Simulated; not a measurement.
Rh (P6_3/mmc, No. 194): the geometry relaxed with DFT PBE, scalar-relativistic, plane waves, PAW; the starting structure was generated, so it need not be a known form of this composition.

```yaml
crystal:
  lattice:
    - [2.72478, 0.00000, 0.00000]
    - [-1.36239, 2.35973, 0.00000]
    - [0.00000, 0.00000, 4.38500]
  atoms:
    - { symbol: Rh, position: [0.33333, 0.66667, 0.75000] }
    - { symbol: Rh, position: [0.66667, 0.33333, 0.25000] }
```

Q: What will a HAADF-like image along [101] show? Simulated incoherent Z contrast: every atom adds Z^1.7 spread by a probe of 0.50 Å full width; channelling and multiple scattering are left out. Shot noise was added.

A: The columns repeat on a centred rectangular net of 2.31 × 4.72 Å (plane group c2mm). All columns are alike (Rh). The shortest distance between visible columns is 0.79 Å in projection. Along the beam the structure repeats every 5.16 Å (by the cell; the image doesn't show it).

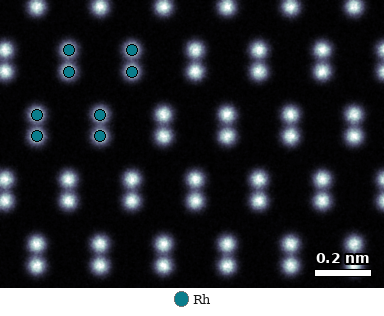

The simulated image, with the columns of the model marked in one corner.

Timing: a run of the PBE cell relaxation behind this (2 atoms in its input) needed 35 s on one thread of Arm Neoverse V2. Command: `dft run input.yaml --threads 1 --pin off --max-ram 2560MiB --backend cpu --events-out ev --progress --plain --runs-dir out`. The host was shared with other jobs. The program was a development build.
